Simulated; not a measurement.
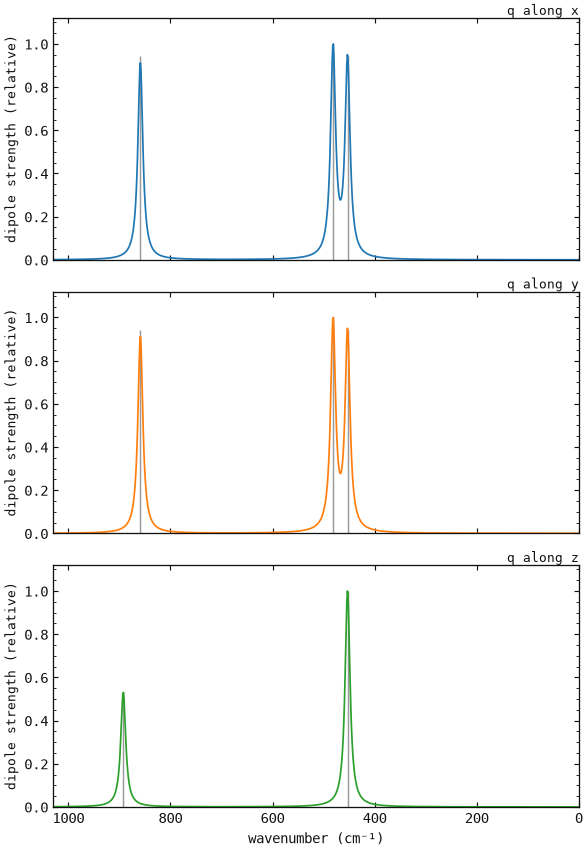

The picture above shows the polar optical modes, transverse and longitudinal, for each direction of approach to the zone centre. Lines are broadened by Lorentzians of 12 cm⁻¹ full width; each panel is scaled to its strongest line.

Computed with an electronic-structure code: optical phonons of an insulator on the approach to the zone centre along x, y and z with the field of polar modes, imaginary frequencies are negative; plane waves with PAW datasets. Level: PBE, no spin polarisation.

> For which of these solids was it computed?
A. NaH, P-6m2 (No. 187), 14.4 Å³/atom
B. Al₃GaAs₄, P-43m (No. 215), 23.6 Å³/atom
C. BN, P6_3mc (No. 186), 6.0 Å³/atom
D. BeH₂, P1 (No. 1), 9.4 Å³/atom

A, NaH: strongest line at 453.2, highest clear line at 892.5 cm⁻¹. The others give: Al₃GaAs₄, strongest line at 339.7, highest clear line at 376.5 cm⁻¹; BN, strongest line at 1034.3, highest clear line at 1260.7 cm⁻¹; BeH₂, strongest line at 1792.6, highest clear line at 2003.8 cm⁻¹.

For Al₃GaAs₄, limits of the calculation: response not fully shown to be converged on the k mesh.

Run times: 4 timed runs behind this (PBE phonon) needed 69 s to 7.8 min of wall time each, on 1 to 4 threads of various Arm Neoverse and Intel Xeon processors. The hosts were shared, and the program was a development build.
